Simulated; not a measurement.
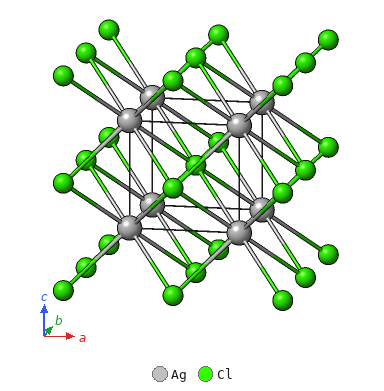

View slightly off an axis, drawn as a ball-and-stick model. The frame is the unit cell; atoms at its boundary are shown with their periodic copies. Atoms outside the box are added where they are bonded to one inside.

AgCl, a = 3.464 Å, b = 3.396 Å, c = 3.396 Å, α = 90.00°, β = 90.00°, γ = 90.00°. Strictly the space group is P4/mmm (No. 123, within 0.01 Å). It is a distorted form of a primitive cubic structure, space group Pm-3m (No. 221) within 0.25 Å: caesium chloride (CsCl, B2) type. The structure comes from a structure type filled with these elements by a generator (whether the compound takes this form wasn't checked). The cell was then strained or its atoms displaced on purpose. It went into a calculation with the program.

This one geometry was computed with an electronic-structure code (DFT, plane waves, PAW) at three levels of theory: r2SCAN, HSE06 and PBE. It was relaxed with r2SCAN and then strained.

Which level gives the highest pressure at this volume, and what does that say about its equilibrium volume?

Answer. Highest: HSE06 (0.2 GPa) and PBE (0.5 GPa), which points to the largest equilibrium volume. Lowest, with the smallest volume: r2SCAN (-1.1 GPa). Levels within 0.5 GPa of each other can't be told apart.

How does the band gap change with the level of theory?

Answer. PBE: a gap of 0.56 eV, indirect; r2SCAN: a gap of 1.19 eV, indirect; HSE06: a gap of 1.98 eV, indirect.

Collect the results in a table.

Answer.
| level | cutoff (eV) | k-mesh of the run's cell | gap (eV) | pressure (GPa) |
| --- | --- | --- | --- | --- |
| r2SCAN | 500 | 8×8×8 | 1.19 | -1.1 |
| HSE06 | 420 | 6×6×6 | 1.98 | 0.2 |
| PBE | 420 | 8×8×8 | 0.56 | 0.5 |

Gaps are taken on the k-mesh, the band path or extra points of each run.

Wall times with 2 atoms in the input: PBE single point, 2.9 s; r2SCAN single point, 6.6 s; HSE06 single point, 83 s. They ran on 4 threads (processor not recorded). Launch command: `dft run input.yaml --threads 4 --pin off --max-ram 3686MiB --backend cpu --events-out ev --progress --plain --runs-dir out`. The times give a sense of scale, and aren't a controlled comparison. The program was a development build.
